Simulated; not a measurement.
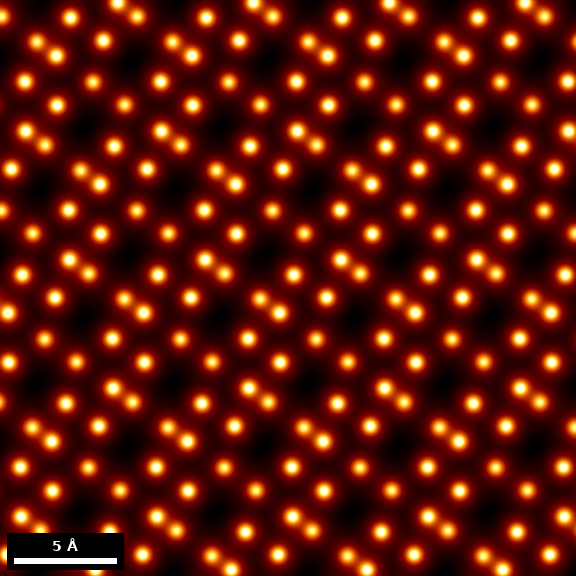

Projected-potential map of a crystal. Computed as the sum of neutral-atom potentials (tabulated electron scattering factors, B = 0.5 Å²) projected along the beam and smoothed by 0.25 Å; brighter is more positive. The display is stretched by a gamma of 0.7; percentages refer to the linear signal.

Give the net of the columns and its spacings.

Answer. The pattern repeats on a centred rectangular net of 7.7 × 10.7 Å.

What is the plane group of the image?

Answer. c2mm: perpendicular mirror lines on a centred net, with further twofold points between them.

How many columns does the smallest repeating cell hold, and how many levels of brightness?

Answer. 10 columns in the primitive cell of 41.2 Å², with 2 levels of brightness (about 100, 70 % of the brightest, counted from the darkest point).

The crystal is K$_{2}$Se$_{3}$ (Cmc2_1, No. 36) seen along [001]. Model: coordinates from a relaxation with the program, DFT, PAW plane waves, pbe; the starting structure was generated, so it need not be a known form of this composition.

Cost: the run behind this (10 atoms in its input) took 4.8 min on 2 threads (processor not recorded). The command was `dft run input.yaml --threads 2 --pin off --max-ram 2560MiB --backend cpu --events-out ev --progress --plain --runs-dir out`. The program was a development build.
